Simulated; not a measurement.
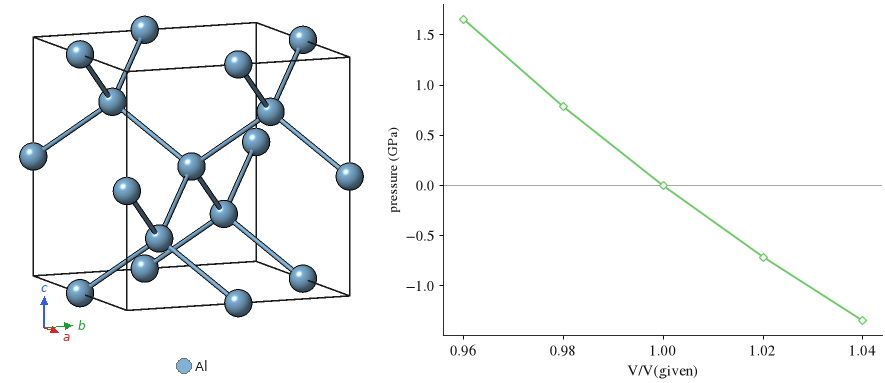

Pressure against V/V(given) for Al, space group Fd-3m (No. 227). The conventional cell is drawn beside the plot.

V(given) is 27.64 Å³/atom.

The pressure falls from 1.654 GPa at V/V(given) 0.96 to −1.349 GPa at 1.04, and changes sign near 1.00. The volume at zero pressure from a fit of the pressures is 27.6 Å³/atom. The bulk modulus from that fit is 37.4 GPa.

Computed with an electronic-structure code: periodic Kohn-Sham DFT of a crystal at fixed atoms, scaled to the stated factor times the given cell; pressure positive in compression. Level: PBE.

- method: frozen-core PAW
- relativity: scalar
- k mesh: 9×9×9
- occupations: Fermi–Dirac
- smearing width: 0.08 eV
- wave cutoff: 420 eV
- PAW set: soft_2

Cell as given: a = 4.276 Å, b = 4.276 Å, c = 4.276 Å, α = 60.00°, β = 60.00°, γ = 60.00°; 2 atoms.

One of the inputs:
```
crystal:
  lattice:
    - [0.0, 3.0233479316, 3.0233479316]
    - [3.0233479316, 0.0, 3.0233479316]
    - [3.0233479316, 3.0233479316, 0.0]
  atoms:
    - { symbol: Al, position: [0.0, 0.0, 0.0] }
    - { symbol: Al, position: [0.25, 0.25, 0.25] }
kpoints:
  mp_grid: { grid: [9, 9, 9] }
  band_path:
    path:
      - [0.0, 0.0, 0.0]
      - [0.5, 0.0, 0.5]
      - [0.625, 0.25, 0.625]
      - [0.375, 0.375, 0.75]
      - [0.0, 0.0, 0.0]
      - [0.5, 0.5, 0.5]
      - [0.5, 0.25, 0.75]
      - [0.5, 0.0, 0.5]
    npoints: 8
scf:
  occupations: { method: fermi_dirac, width: 0.08 }
hamiltonian:
  xc: pbe
  pseudopotentials: { kind: paw }
output:
  forces: true
  stress: true
  eigenvalues: true
  efg: { contact_densities: true }
  populations: true
  bader: true
  dos: { projected: true, de: 0.2, e_range: [-14, 8] }
```

Time and hardware: 5 timed runs behind this (inputs of 2 atoms) took 1.1 to 20 s of wall time each (median 1.2 s), on one thread (processor not recorded). The program was a development build.
